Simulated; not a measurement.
A series of calculations on B₉N₉O

**1. Relaxation**

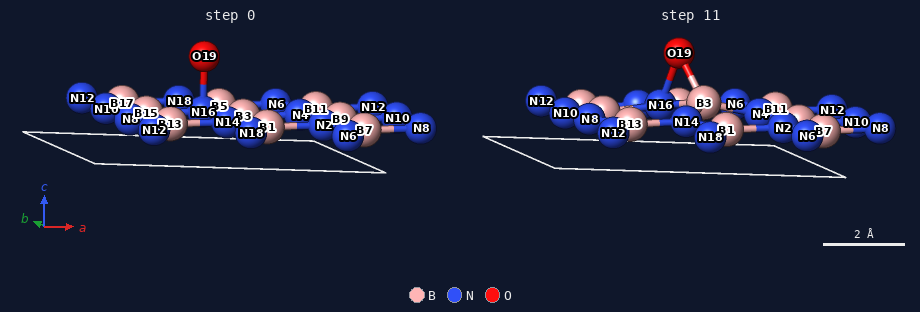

The structure of a slab of composition B9N9O before (left) and after (right) a relaxation, at one scale.

A ball-and-stick model of the cell of the calculation, outlined in the plane, without the vacuum (origin shifted), seen slightly off an axis.

It is O on hBN monolayer, set down by a guess. The run prepares the start of a later molecular dynamics calculation, from a guessed geometry.

Computed with an electronic-structure code, DFT PBE-D3(BJ), scalar-relativistic, plane waves, PAW. Set-up: plane-wave cutoff 420 eV; k-point mesh 2 × 2 × 1; occupations fermi dirac; smearing width 0.05 eV; collinear spin; atoms relaxed in a fixed cell; force threshold 0.08 eV/Å; at most 25 steps.

### Summarise the run.

After 9 accepted moves (11 points after the start) the energy has fallen by 0.887 eV per cell of the calculation. The largest force component goes from 3.2 to 0.05 eV/Å. The line search rejected the trial step at point 6 of the run, counted from 0. 1 step only repeated the SCF at the same geometry. The largest move relative to the layer's centre is that of O19, 0.46 Å at 76° to the normal (+c side). By element the largest moves are O 0.46 Å, B 0.34 Å, N 0.18 Å. The cell doesn't change. Some distances before and after: B3–O19 1.913 → 1.470 Å, B15–O19 2.019 → 2.415 Å, B3–N16 1.449 → 1.568 Å, N16–O19 1.411 → 1.511 Å. New near contacts form: B3–O19 (1.91 → 1.47 Å). Bond angles that change, for instance: B3–N16–O19 83.9° → 57.0°, B15–N16–O19 89.8° → 107.4°, B5–N16–O19 96.3° → 107.4°. The program noted that the starting moments weren't kept. The run took 3.7 min on 1 thread of Arm Neoverse V1, with other jobs on the host, peak memory 0.87 GiB.

Limits of the set-up: the program's low-accuracy preset was used; the periodic images lie only 7.5 Å apart, so the values are limited by the cell's size.

**2. Dynamics**

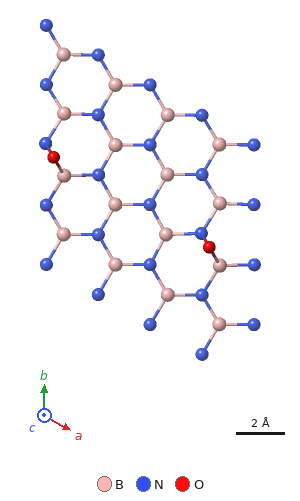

Starting frame of a dynamics run of O on hBN monolayer (19 atoms in the cell). A ball-and-stick model of the simulation cell, with the vacuum cut short, seen along the c axis. Bonds to atoms that aren't drawn are left out.

Level of theory: DFT PBE-D3(BJ), scalar-relativistic, plane waves, PAW.

Input
```yaml
accuracy: low
crystal:
  lattice:
    - [7.53, 0.0, 0.0]
    - [-3.765, 6.521171, 0.0]
    - [0.0, 0.0, 11.0]
  atoms:
    - { symbol: B, position: [-0.00228849, 0.00251853, 0.08460387] }
    - { symbol: "N", position: [0.22031397, 0.1117425, 0.08558901] }
    - { symbol: B, position: [0.00138132, 0.3306692, 0.12200008] }
    - { symbol: "N", position: [0.2227055, 0.44580114, 0.09240307] }
    - { symbol: B, position: [0.0011952, 0.67657618, 0.09149796] }
    - { symbol: "N", position: [0.22012532, 0.77876931, 0.09085136] }
    - { symbol: B, position: [0.33090601, 0.00112851, 0.08828688] }
    - { symbol: "N", position: [0.55327993, 0.11192103, 0.09088678] }
    - { symbol: B, position: [0.32953805, 0.33435638, 0.08458174] }
    - { symbol: "N", position: [0.5522445, 0.44520117, 0.08052438] }
    - { symbol: B, position: [0.33107109, 0.66555695, 0.08975546] }
    - { symbol: "N", position: [0.55346126, 0.77858727, 0.08387912] }
    - { symbol: B, position: [0.66647173, 0.000961, 0.08978982] }
    - { symbol: "N", position: [0.88624051, 0.10933314, 0.09241493] }
    - { symbol: B, position: [0.65545223, 0.33084278, 0.0915773] }
    - { symbol: "N", position: [0.88196725, 0.45009544, 0.10521646] }
    - { symbol: B, position: [0.66398916, 0.66805933, 0.08172824] }
    - { symbol: "N", position: [0.88686775, 0.77981772, 0.0805158] }
    - { symbol: O, position: [0.93322859, 0.39886301, 0.22844333] }
magnetization:
  spin_polarized: true
basis:
  ecutwfc: 420.0
kpoints:
  mp_grid: { grid: [2, 2, 1] }
hamiltonian:
  xc: pbe
  dispersion: d3bj
scf:
  occupations: { method: fermi_dirac, width: 0.05 }
  lower_state_search: "off"
md:
  timestep: 1.5
  n_steps: 160
  ensemble: nvt_langevin
  temperature: 700.0
  initial_velocities: maxwell_boltzmann
  seed: 31322
  friction: 0.05
```

Launched with:
```bash
dft run input.yaml --threads 1 --pin off --max-ram 3072MiB --backend cpu --events-out ev --progress --plain --runs-dir out
```

Q: What does the trajectory do?

A: The mean temperature in the second half is 656 K (standard deviation 115 K). The potential energy in the second half lies on average 82.3 meV per atom above the first frame. In the second half of the run the atoms are, in the root-mean-square, this far from where they began (common drift taken out): O 0.23 Å, N 0.15 Å, B 0.12 Å. That is small against the typical shortest distance between atoms in the first frame, about 1.4 Å: the atoms vibrate about their sites and the arrangement holds.

Along the run (each row but the first and the last is the mean over the interval that it begins):

```csv
time (fs),potential energy (meV/atom),T (K)
0.0,0.0,663
24.0,57.7,504
48.0,78.0,671
72.0,88.3,647
96.0,81.7,723
120.0,72.0,721
144.0,119.4,729
168.0,77.8,640
192.0,72.6,597
216.0,70.3,597
240.0,69.5,567
```

The paths of the atoms, magnified 2 times:

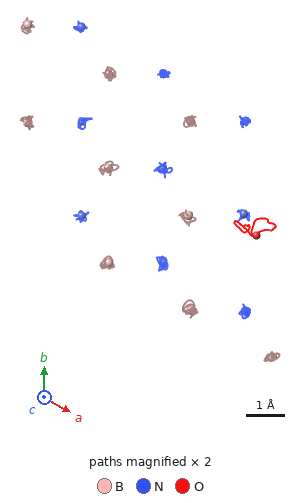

Limits of the set-up: the program's low-accuracy preset was used; the periodic images lie only 7.5 Å apart, so the values are limited by the cell's size.

**3. Dynamics**

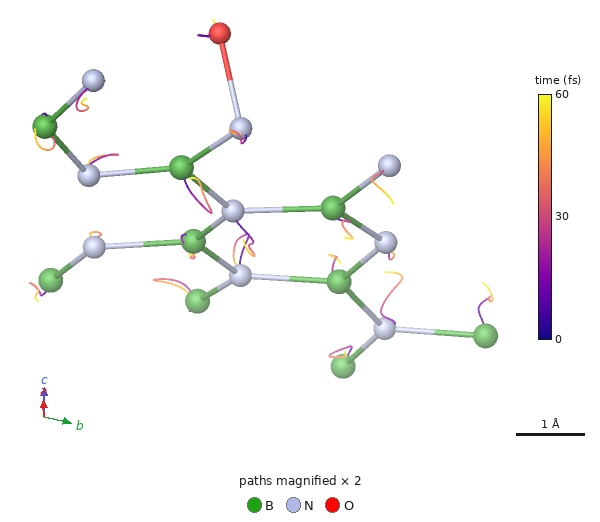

Molecular dynamics of O on hBN monolayer (19 atoms in the cell), 60 fs long. It starts from the last geometry of an earlier run, with fresh velocities. Lines trace each atom's path, coloured by time; spheres stand at the starting positions. The excursions are magnified 2 times. Seen from a free direction in the simulation cell, with the vacuum cut short.

Theory: DFT PBE-D3(BJ), scalar-relativistic, plane waves, PAW. Set-up: plane-wave cutoff 420 eV; k-point mesh 2 × 2 × 1; Fermi-Dirac smearing 0.05 eV; spin collinear; low-accuracy preset; constant energy (NVE); velocities drawn for 1050 K; time step 1 fs.

### Describe the motion.

In the second half of the run the atoms are, in the root-mean-square, this far from where they began (common drift taken out): N 0.23 Å, B 0.22 Å, O 0.07 Å. The run lasts only 60 fs, too short to tell vibration from diffusion. The total energy stays between 0 and 0.31 meV per atom of its start. A straight-line fit has a slope that amounts to +0.031 meV per atom over 60 fs (under 0.1 % of the mean kinetic energy), and the ripple about it is 0.5 % of the kinetic energy's fluctuation. With a drift under 2 % and a ripple under 7 %, the integration is accurate.

Limits of the set-up: the program's low-accuracy preset was used; the periodic images lie only 7.5 Å apart, so the values are limited by the cell's size.

Cost: 23 min on 1 thread of Arm Neoverse V1 (shared host), peak memory 0.86 GiB.
